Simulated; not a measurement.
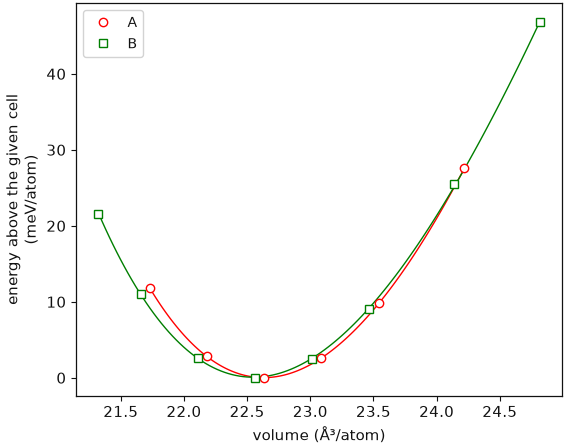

The figure compares two calculations of the energy against volume, each curve from its own zero. The first is for ThS₂, space group Pnma (No. 62) (cell built by us, not taken from a database).

The cell holds 12 atoms.

Calculation: plane-wave density functional theory, PAW datasets, Gaussian smearing 0.05 eV: equation of state, the given cell scaled in volume with shape and atoms relaxed at each volume (as far as symmetry leaves them free); third-order Birch-Murnaghan fit. Level: PBE, no spin polarisation.

PAW set soft_2; wave cutoff 420 eV; k mesh 4×6×4; symmetry use detected.

In the second, the level changes from PBE to r2SCAN, each curve being scaled from that level's own relaxed cell. The second calculation uses wave cutoff 500.0 eV.

> Which of A and B is the second calculation, and what did the change do?

A. The equilibrium volume rises from 22.55 to 22.63 Å³/atom (+0.4 %) and the bulk modulus rises from 88.1 to 94.6 GPa (+7.4 %).

V0 and the bulk modulus come from third-order Birch–Murnaghan fits.

Wall time of the runs with 12 atoms in the input, where recorded: PBE single point, 25 s; PBE fixed-volume relaxation (7 runs), 23 to 44 s each; r2SCAN single point, 34 s; r2SCAN fixed-volume relaxation (5 runs), 41 to 64 s each. They ran on 8 threads (processor not recorded). This isn't a like-for-like benchmark. The program was a development build.
